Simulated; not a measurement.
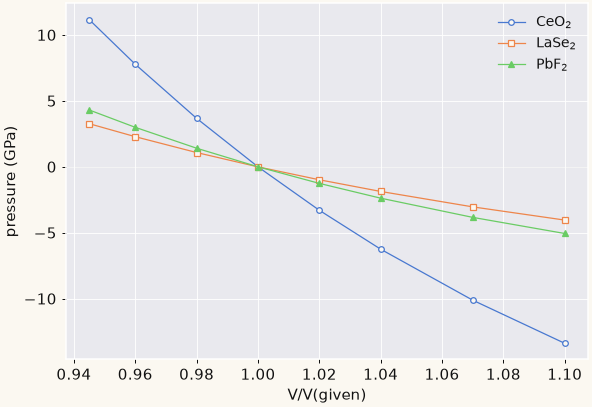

Plotted: pressure against V/V(given), with one curve for each compound, for CeO₂, LaSe₂ and PbF₂ (all in space group Fm-3m (No. 225)).

Method: plane-wave density functional theory, PAW datasets, Gaussian smearing 0.05 eV: equation of state, the given cell scaled in volume with shape and atoms relaxed at each volume (as far as symmetry leaves them free); third-order Birch-Murnaghan fit. Level: PBE, no spin polarisation.

- PAW set: soft_2
- wave cutoff: 420 eV
- symmetry use: detected

Settings that differ: CeO2: k mesh 12×12×12; LaSe2: k mesh 8×8×8; PbF2: k mesh 10×10×10; V(given) differs: CeO2 13.60 Å³/atom, LaSe2 30.37 Å³/atom, PbF2 18.01 Å³/atom.

Question: Order the curves by fitted bulk modulus, smallest first.

Answer: LaSe₂ 52, PbF₂ 67, CeO₂ 174 GPa.

Question: For CeO₂: read off the course of the pressure.

Answer: It falls from 11.2 GPa at V/V(given) 0.945 to −13.4 GPa at 1.100, and changes sign near 1.000.

Keep in mind: a displaced or strained cell of this compound lies below its relaxed cell (LaSe2).

The computed values:

CeO₂:
| V/V(given) | pressure (GPa) |
| --- | --- |
| 0.945 | 11.2 |
| 0.960 | 7.8 |
| 0.980 | 3.7 |
| 1.000 | 0.0 |
| 1.020 | −3.3 |
| 1.040 | −6.2 |
| 1.070 | −10.1 |
| 1.100 | −13.4 |

LaSe₂:
| V/V(given) | pressure (GPa) |
| --- | --- |
| 0.945 | 3.270 |
| 0.960 | 2.286 |
| 0.980 | 1.084 |
| 1.000 | −0.001 |
| 1.020 | −0.981 |
| 1.040 | −1.867 |
| 1.070 | −3.036 |
| 1.100 | −4.038 |

PbF₂:
| V/V(given) | pressure (GPa) |
| --- | --- |
| 0.945 | 4.310 |
| 0.960 | 2.996 |
| 0.980 | 1.412 |
| 1.000 | 0.002 |
| 1.020 | −1.255 |
| 1.040 | −2.377 |
| 1.070 | −3.832 |
| 1.100 | −5.055 |

Time and hardware: 24 of the runs behind this (PBE single point; inputs of 3 atoms) took 1.4 to 27 s of wall time each (median 2.5 s), on 2 threads of Arm Neoverse N1 or Arm Neoverse V1. Launch command of the longest: `dft run input.yaml --threads 2 --pin off --max-ram 3072MiB --backend cpu --events-out ev --progress --plain --runs-dir out`. The hosts were shared, and the program was a development build.
